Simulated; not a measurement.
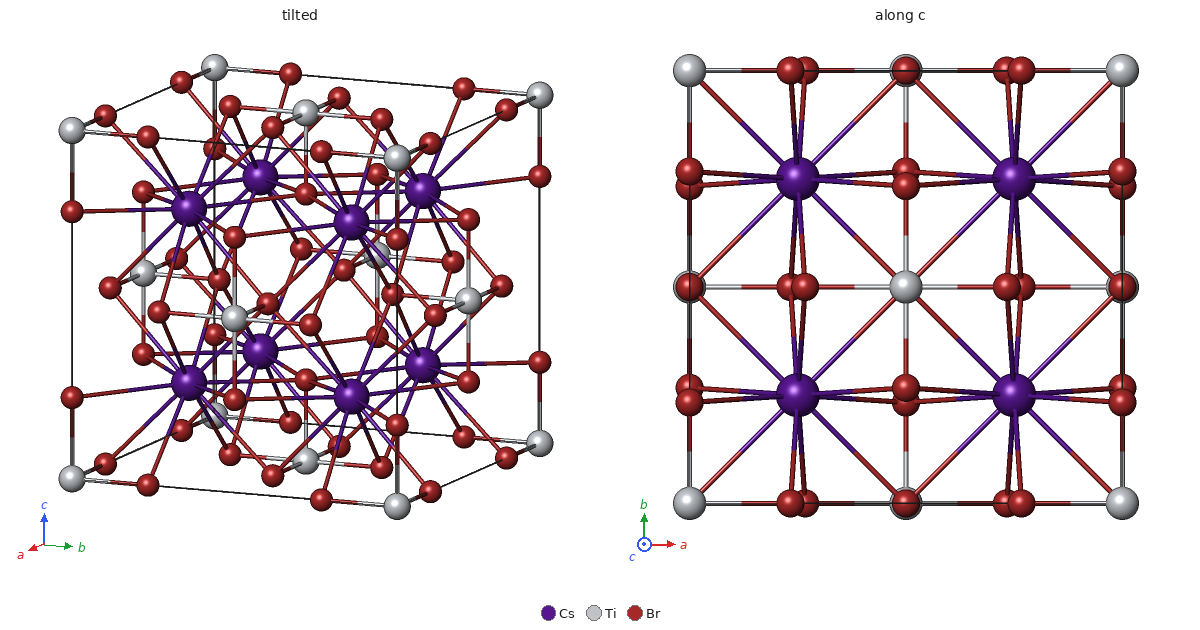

A ball-and-stick rendering, viewed slightly off an axis and along the c axis. One conventional unit cell is framed, with atoms on its boundary repeated.

Cs₂TiBr₆, space group Fm-3m (No. 225), a = 10.830 Å, b = 10.830 Å, c = 10.830 Å, α = 90.00°, β = 90.00°, γ = 90.00°. Starting structure: a structure type filled with these elements by a generator (whether the compound takes this form wasn't checked). Earlier steps of the study may have refined or changed the cell and positions. It went into a calculation with the program.

This one geometry was computed with an electronic-structure code (DFT, plane waves, PAW) at six levels of theory: r2SCAN, PBE0, LDA, r2SCANh, PBE with spin-orbit coupling and dielectric-dependent PBE0 (fraction 1/eps_inf of PBE). It was relaxed beforehand with r2SCAN.

Which level gives the highest pressure at this volume, and what does that say about its equilibrium volume?

Answer. Highest: PBE with spin-orbit coupling (0.8 GPa), which points to the largest equilibrium volume. Lowest, with the smallest volume: LDA (-2.3 GPa). Levels within 0.5 GPa of each other can't be told apart.

How does the band gap change with the level of theory?

Answer. LDA: a gap of 1.47 eV, indirect; PBE with spin-orbit coupling: a gap of 1.49 eV, indirect; r2SCAN: a gap of 1.85 eV, indirect; r2SCANh: a gap of 2.57 eV, indirect; PBE0: a gap of 3.50 eV, indirect; dielectric-dependent PBE0 (fraction 1/eps_inf of PBE): a gap of 3.62 eV, indirect.

Collect the results in a table.

Answer.
| level | cutoff (eV) | k-mesh of the run's cell | gap (eV) | pressure (GPa) |
| --- | --- | --- | --- | --- |
| r2SCAN | 500 | 4×4×4 | 1.85 | 0.0 |
| PBE0 | 420 | 2×2×2 | 3.50 | 0.1 |
| LDA | 420 | 4×4×4 | 1.47 | -2.3 |
| r2SCANh | 500 | 2×2×2 | 2.57 | -0.1 |
| PBE with spin-orbit coupling | 420 | 4×4×4 | 1.49 | 0.8 |
| dielectric-dependent PBE0 (fraction 1/eps_inf of PBE) | 420 | 2×2×2 | 3.62 | 0.0 |

Gaps are taken on the k-mesh, the band path or extra points of each run.

Run times: 6 timed runs behind this (inputs of 9 atoms) needed 3.8 to 94 s of wall time each (median 54 s), on 4 threads of Arm Neoverse V1. Of these: LDA single point, 3.8 s; r2SCAN single point, 7.5 s; PBE0 single point, 66 s; r2SCANh single point, 93 s. Launch command: `dft run input.yaml --threads 4 --pin off --max-ram 7372MiB --backend cpu --events-out ev --progress --plain --runs-dir out`. The times give a sense of scale, and aren't a controlled comparison. The hosts were shared with other jobs. The program was a development build.
